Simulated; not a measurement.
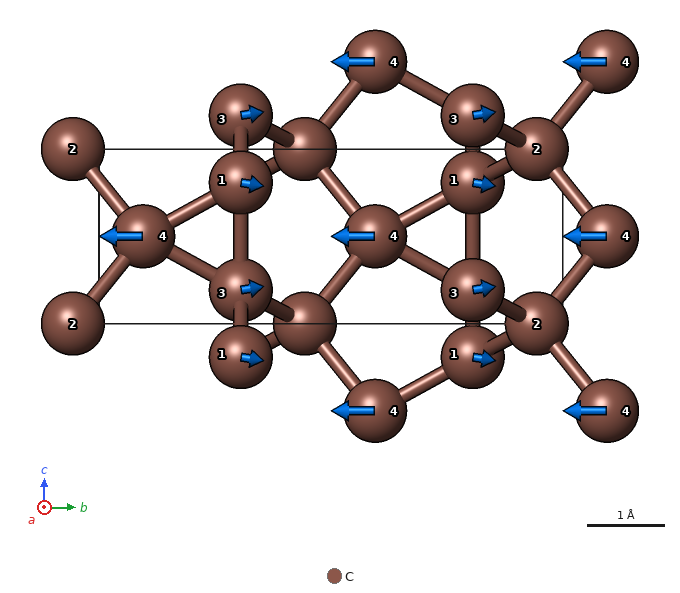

This is a relaxation of crystalline C (a generated structure, set up in C2) (coarse preliminary run). The starting structure is drawn; blue arrows show the displacements (the part carried along by the change of the cell is left out), 10 times their true length.

Style: ball-and-stick. Shown: the conventional cell (2 times the calculation's cell), along the a axis. Lengths and directions refer to the drawn axes.

Level of theory: DFT PBE, scalar-relativistic, plane waves, PAW.

The input:
```yaml
crystal:
  lattice:
    - [1.91932144, -3.0146908, 0.0]
    - [1.91932144, 3.0146908, 0.0]
    - [-1.00529376, 0.0, 2.26858769]
  atoms:
    - { symbol: C, position: [0.81875929, 0.43040532, 0.80796374] }
    - { symbol: C, position: [0.05614158, 0.94385842, 0.0] }
    - { symbol: C, position: [0.56959468, 0.18124071, 0.19203626] }
    - { symbol: C, position: [0.90459953, 0.09540047, 0.5] }
basis:
  ecutwfc: 420
kpoints:
  mp_grid: { grid: [6, 6, 8] }
hamiltonian:
  xc: pbe
scf:
  occupations: { method: gaussian, width: 0.1 }
  lower_state_search: "off"
output:
  forces: true
  stress: true
  eigenvalues: true
relax:
  adjacent_minimum: "off"
  f_tol: 0.04
  max_steps: 70
  cell: { stress_tol: 0.4 }
```

Command:
```bash
dft run input.yaml --threads 1 --pin off --max-ram 2560MiB --backend cpu --events-out ev --progress --plain --runs-dir out
```

Describe the change and its energy.

Answer. The atom that moves furthest relative to the cell is C4 (0.058 Å along −b). The volume changes by +3.5 %, with a 3.839 → 3.772 Å (−1.7 %), b 6.029 → 6.261 Å (+3.8 %), c 2.481 → 2.479 Å (−0.1 %), β 113.9° → 111.9°. Among the contacts that change: C1–C4 1.458 → 1.584 Å, C1–C3 1.601 → 1.576 Å, C1–C3 (another image) 1.437 → 1.456 Å, C2–C4 1.541 → 1.528 Å. Bond angles that change, for instance: C3–C1–C4 60.5° → 62.6°, C1–C2–C4 111.8° → 109.7°. The space group stays C2 (No. 5). Over 7 accepted moves (9 points after the start) the energy falls by 0.341 eV per cell of the calculation. Largest force component: 4.4 eV/Å at the start, 0.013 eV/Å at the end. Pressure: 17.29 GPa at the start and 0.05 GPa at the end. At 2 points the geometry stayed and the basis and grid were re-selected for the new cell (energy shift of 6.8 meV per cell of the calculation at most each time). Cost: 37 s on 1 thread of Arm Neoverse V1, with other jobs on the host, peak memory 0.31 GiB.
